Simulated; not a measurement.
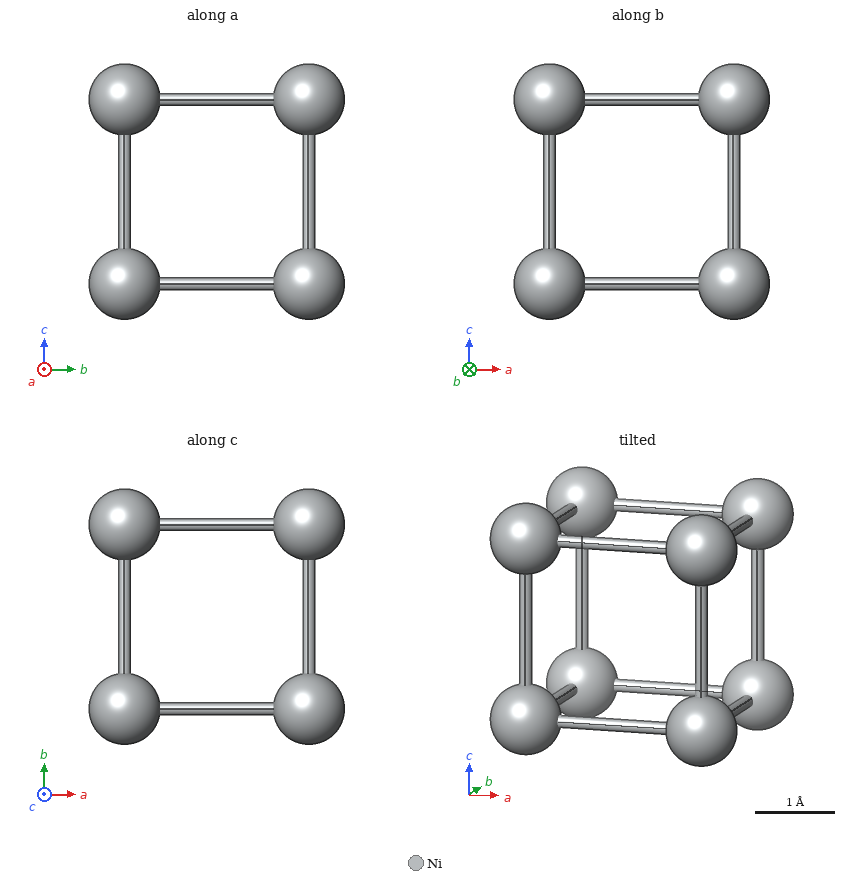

A ball-and-stick rendering, viewed along the a axis, along the b axis, along the c axis and slightly off an axis. The edges of the conventional unit cell are marked.

Lattice parameters: a = 2.352 Å, b = 2.352 Å, c = 2.352 Å, α = 90.00°, β = 90.00°, γ = 90.00°. Put a along x and b in the xy plane.

Record the structure as a POSCAR file.

```
Ni
1.0
     2.352    0.000    0.000
     0.000    2.352    0.000
     0.000    0.000    2.352
Ni
1
Direct
  0.0000 0.0000 0.0000
```

Source of the structure: a structure type filled with this element by a generator (whether the element takes this form wasn't checked). Earlier steps of the study may have refined or changed the cell and positions. It was run through an electronic-structure code as a DFT input.

Cost: the RPBE equation of state behind this took 2 s (wall time) on 2 threads (processor not recorded). The program was a development build.
